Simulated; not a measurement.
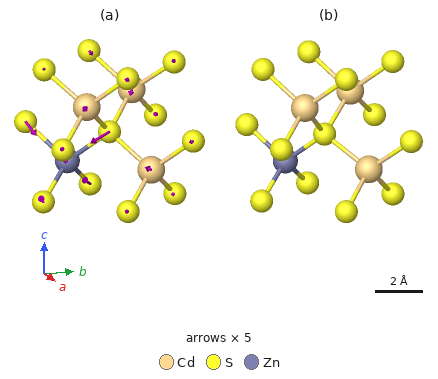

The structure of crystalline Cd₃₀S₃₂Zn₂ (a generated structure, set up in P1) before (left) and after (right) a relaxation, at one scale. The purple arrows give the displacements, 5 times their true length.

The picture is a ball-and-stick view of the atoms within 4.2 Å of the atom that moves most (axes of the cell of the calculation (origin shifted)), seen slightly off an axis.

Method: DFT, PBEsol, PAW, plane waves. Set-up: plane-wave cutoff 420 eV; k-point mesh 1 × 1 × 1; mesh shifted by (0.25, 0.25, 0.25); no spin polarisation; cell relaxed at fixed shape; force threshold 0.03 eV/Å; at most 80 steps.

**Describe what moved and what it gained.**

The largest move relative to the cell is that of an S atom, 0.21 Å roughly along [−1 −1 −1]. By element the largest moves are S 0.21 Å, Cd 0.09 Å, Zn 0.06 Å. The drawn cell changes as follows: a = b = c 11.593 → 11.589 Å (0.0 %); the volume changes by −0.1 %. Some distances before and after: S–Zn 2.543 → 2.351 Å, S–Zn 2.509 → 2.368 Å, S–Zn 2.470 → 2.345 Å, Cd–S 2.568 → 2.527 Å. Bond angles that change, for instance: S–Cd–S 108.3° → 114.6°, Cd–S–Cd 111.0° → 105.3°, S–Cd–S 109.3° → 114.1°. The space group stays P1 (No. 1). The energy falls by 0.914 eV per cell of the calculation in 3 geometry steps. Largest force component: 1.1 eV/Å at the start, 0.028 eV/Å at the end. The pressure goes from 0.21 to −0.01 GPa. The run took 4.3 s on 1 × NVIDIA GB200 with 8 threads of Arm Neoverse-V2, peak memory 2 GiB.
